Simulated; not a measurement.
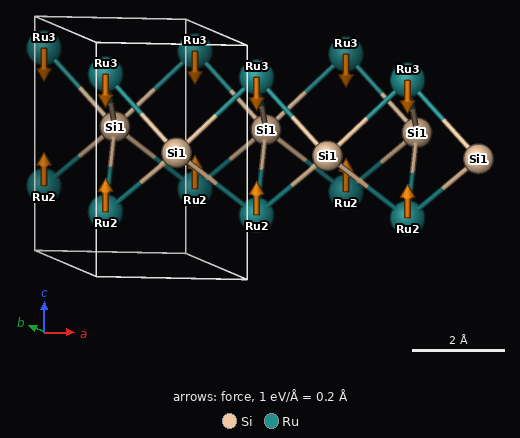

Starting geometry of crystalline SiRu2 (a generated structure, set up in P-6m2) (coarse preliminary run) with the computed forces as orange arrows. The picture is a ball-and-stick view of the cell of the calculation, repeated 3 × 2 × 1 with one cell outlined, seen slightly off an axis.

Theory: DFT PBE, scalar-relativistic, plane waves, PAW. Settings: plane-wave cutoff 420 eV; k-point mesh 6 × 6 × 4; occupations gaussian; smearing width 0.1 eV; no spin polarisation; cell and atoms relaxed; force threshold 0.04 eV/Å; at most 70 steps.

Is this structure relaxed? If not, where do the atoms go?

Answer. It isn't relaxed: the largest force vector, on Ru atoms, is 3.84 eV/Å. The atoms end up moving mostly along the starting forces (cosine between the two patterns 1.00). The energy falls by 1.633 eV per cell of the calculation in 8 accepted moves (10 points after the start). The largest force component goes from 3.8 to 0.0034 eV/Å. The pressure goes from 0.13 to 0.08 GPa. At 2 points the geometry stayed and the basis and grid were re-selected for the new cell (energy shift of 10.3 meV per cell of the calculation at most each time). The largest moves relative to the cell, 0.038 Å, are those of Ru2 and Ru3. Ru3 goes along −c. Si stays in place. The volume changes by −13.7 %, with a = b 3.311 → 2.840 Å (−14.2 %), c 5.197 → 6.095 Å (+17.3 %). Some distances before and after: Si1–Si1 3.311 → 2.840 Å, Ru2–Ru2 3.311 → 2.840 Å, Ru2–Ru3 2.138 → 2.584 Å, Si1–Ru2 2.448 → 2.402 Å. Among the angles between lasting bonds that change: Ru2–Si1–Ru3 77.3° → 93.9°, Ru2–Si1–Ru2 85.1° → 72.5°, Si1–Ru3–Si1 85.1° → 72.5°. The space group stays P-6m2 (No. 187).

Timing: the PBE cell relaxation behind this (3 atoms in its input) took 17 s on one thread of Intel Xeon Platinum 8488C (Sapphire Rapids), with a peak memory of 0.4 GiB. Launch command: `dft run input.yaml --threads 1 --pin off --max-ram 2560MiB --backend cpu --events-out ev --progress --plain --runs-dir out`. The host was shared, so the time is rough. The program was a development build.
